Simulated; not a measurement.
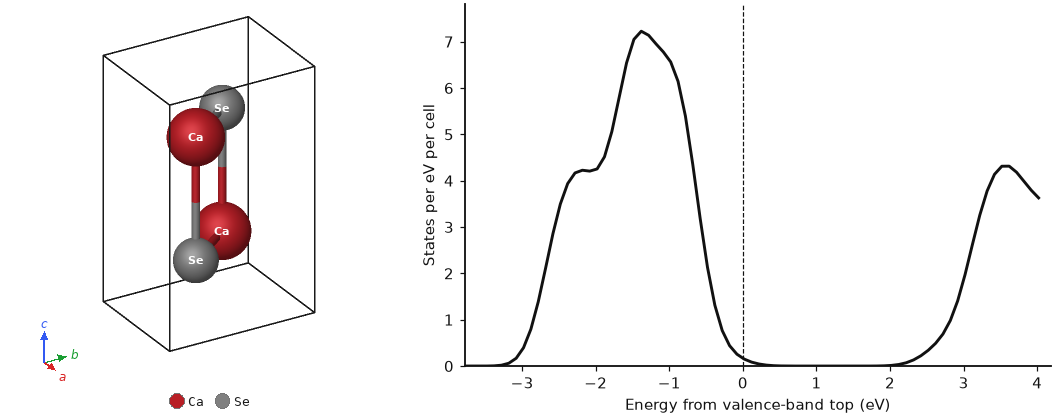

Density of states, beside the structure. Energies are counted from the top of the valence band. The DOS curve is built from the levels of the k mesh with Gaussians 0.55 eV wide, which also blur the band edges; ripples of that width can come from the mesh.

System: CaSe, space group P6_3/mmc (No. 194), 4 atoms in the cell, relaxed with r2SCAN.

```cif
data_structure
_symmetry_space_group_name_H-M 'P6_3/mmc'
_symmetry_Int_Tables_number 194
_cell_length_a 5.0057
_cell_length_b 5.0057
_cell_length_c 5.8755
_cell_angle_alpha 90.000
_cell_angle_beta 90.000
_cell_angle_gamma 120.000
_cell_volume 127.50
loop_
_atom_site_label
_atom_site_type_symbol
_atom_site_symmetry_multiplicity
_atom_site_Wyckoff_symbol
_atom_site_fract_x
_atom_site_fract_y
_atom_site_fract_z
_atom_site_occupancy
Ca1 Ca 2 c 0.33333 0.66667 0.25000 1
Se1 Se 2 d 0.66667 0.33333 0.25000 1
```

Level of theory: PBE, built-in PAW set, no spin polarisation, no spin-orbit coupling, 6×6×4 k mesh, 420 eV cutoff, Fermi-Dirac smearing of 0.02 eV.

Question: Metal or insulator, going by the density of states?

Answer: There is a gap; over the k points computed it is 2.45 eV (indirect; the smallest direct gap on the k mesh is 2.58 eV).

Question: Where is the tallest peak of the filled states in the window?

Answer: Within the window shown, the tallest peak of the filled states lies 1.4 eV under the valence-band top, at about 7.2 states per eV and cell.

Spin-orbit coupling is left out, which matters for Se. LDA, GGA and most meta-GGA functionals understate gaps. The usual form of CaSe is rocksalt.

The PBE band structure behind this (4 atoms in its input) took 7 s of wall time on 2 threads of Arm Neoverse V1. Command: `dft run input.yaml --threads 2 --pin off --max-ram 2211MiB --backend cpu --events-out ev --progress --plain --runs-dir out`. The host was shared, so the time is rough. The program was a development build.
